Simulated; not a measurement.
System: CdS, space group P6_3/mmc, 4 atoms in the cell, relaxed with r2SCAN; a = 4.409 Å, c = 5.748 Å (hexagonal axes). Starting point: PBE, built-in PAW set, no spin polarisation, no spin-orbit coupling, 6×6×4 k mesh, 420 eV cutoff, fixed occupations. Many-body step: G0W0 with empty bands 288, screening cutoff 120 eV and frequency treatment contour deformation.

In PBE the smallest gap over these k points is 1.00 eV, with direct gaps of 1.27 eV at Γ, 3.63 eV at M and 4.83 eV at H.

**What does G0W0 give?**

Over the k points that were corrected, the smallest gap goes from 1.00 eV in PBE (H to Γ) to 1.82 eV in G0W0 (H to Γ), a change of +0.82 eV (+82 %). Counted from the valence top, the lowest empty level moves by +0.82 eV at Γ, +0.83 eV at M and +0.83 eV at H; over the 14 points that were corrected the shifts run from +0.81 to +0.98 eV: a spread of 0.17 eV on a mean of 0.87 eV, so one scissor shift describes this level only roughly. At Γ two empty levels change order: the one that is lowest in PBE moves by +0.87 eV. The quasiparticle weight (renormalisation factor) lies between 0.74 and 0.79 for the top filled and first empty levels.

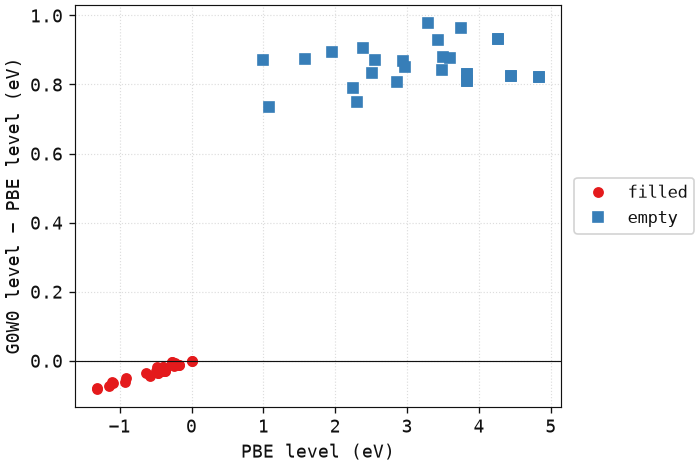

Change of each level from PBE to G0W0 against its PBE energy, both sets counted from their own valence top.

```
k point  PBE direct gap (eV)  G0W0 direct gap (eV)
      Γ                 1.27                  2.09
      M                 3.63                  4.52
      H                 4.83                  5.66
```

The filled d shell of Cd makes such GW gaps lie low. The usual form of CdS is wurtzite or zincblende. Bands, cutoffs and mesh are finite, so these values aren't at the basis limit.

The run behind this (4 atoms in its input) needed 13 min of wall time on 2 threads (processor not recorded). The program was a development build.
